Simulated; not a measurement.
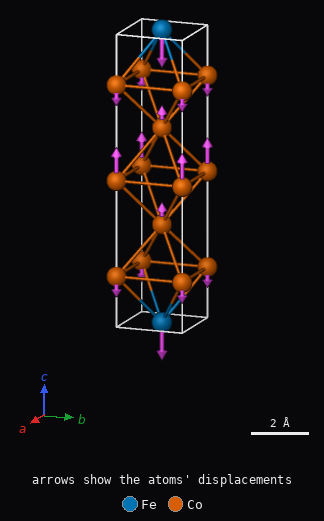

Normal modes of solid FeCo₅ (a generated structure), space group P4/mmm (No. 123), at the zone centre. The optical levels lie at 99 (×2), 117 (×2), 154, 162 (×2), 164, 182 (×2), 191 (×2), 237, 244, 286 cm⁻¹. One mode is drawn. The pink arrows are the displacements of the atoms (eigenvector over the root of the mass), of arbitrary overall length and sign. The picture is a ball-and-stick view of the cell of the calculation, seen slightly off an axis.

Computed with an electronic-structure code, DFT PBE, scalar-relativistic, plane waves, PAW. Settings: plane-wave cutoff 420 eV; k-point mesh 14 × 14 × 4; occupations gaussian; smearing width 0.2 eV; collinear spin.

The frequencies depend somewhat on the k-mesh and the smearing.

Which of these frequencies is the drawn mode's?

The level at 164 cm⁻¹. This is the A₂u mode, optical level 5 of 10, counted from below, infrared-active by symmetry. The Fe and Co (2g) sublattices move against the Co (1b) and Co (2h) sublattices, along c; the kinetic energy is shared as Co 63 %, Fe 37 %. In this calculation the crystal has no gap, so free carriers would screen its infrared response.

The PBE phonon run behind this took 7.1 min (wall time) on 4 threads of Intel Xeon Platinum 8488C (Sapphire Rapids), with a peak memory of 4.4 GiB. The command was `dft run input.yaml --threads 4 --pin off --max-ram 8192MiB --backend cpu --events-out ev --progress --plain --runs-dir out`. The host was shared, and the program was a development build.
